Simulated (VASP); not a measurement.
Consider Ni.

```cif
data_structure
_symmetry_space_group_name_H-M 'P 1'
_symmetry_Int_Tables_number 1
_cell_length_a 2.2591
_cell_length_b 2.2591
_cell_length_c 23.8000
_cell_angle_alpha 90.000
_cell_angle_beta 90.000
_cell_angle_gamma 90.000
_cell_volume 121.47
loop_
_atom_site_label
_atom_site_type_symbol
_atom_site_fract_x
_atom_site_fract_y
_atom_site_fract_z
_atom_site_occupancy
Ni1 Ni 0.50000 0.50000 0.29412 1
```

Spin-polarised.

The calculation used Kohn-Sham DFT of a periodic cell, PBE, VASP PAW PBE potentials, recommended (VASP).

Question: What can the converged valence pseudo-density and spin density tell about the bonding?

Answer: Ni–Ni (2.26 Å): ρ at the midpoint is about 0.44 e/Å³.
The largest spin moments sit on Ni: +0.9 μB in one cell of 1 atoms: a single local moment. The cell of the calculation (1 atoms) carries 0.9 μB of net spin moment.

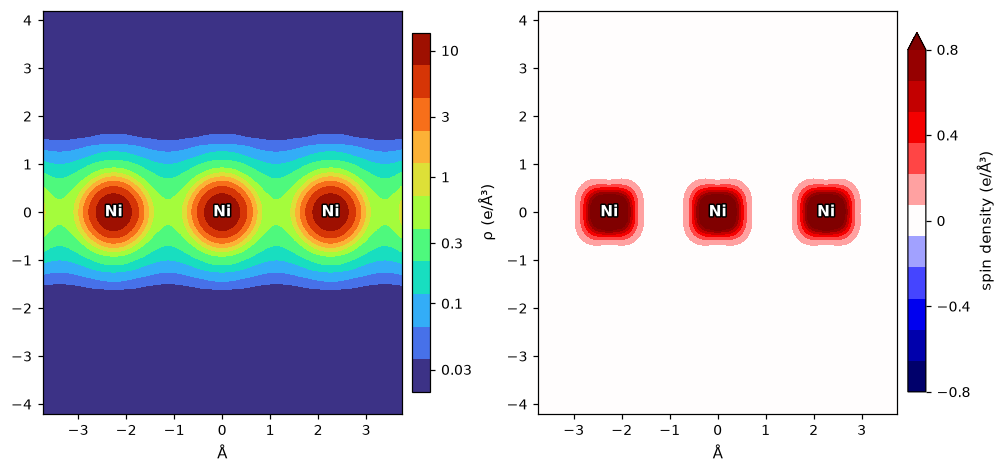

Computed valence pseudo-density and spin density on the (100) plane of the calculation cell, a cut from vacuum to vacuum, in this order. 

The density is the valence pseudo-density of a PAW calculation; it isn't the true density close to the nuclei.

The VASP run behind this took 78 s (wall time) on one MPI rank of Intel Xeon 6975P-C (Granite Rapids). The command was `mpirun -np 1 vasp_std > vasp.out`. The host was shared with other jobs, which can slow a run.
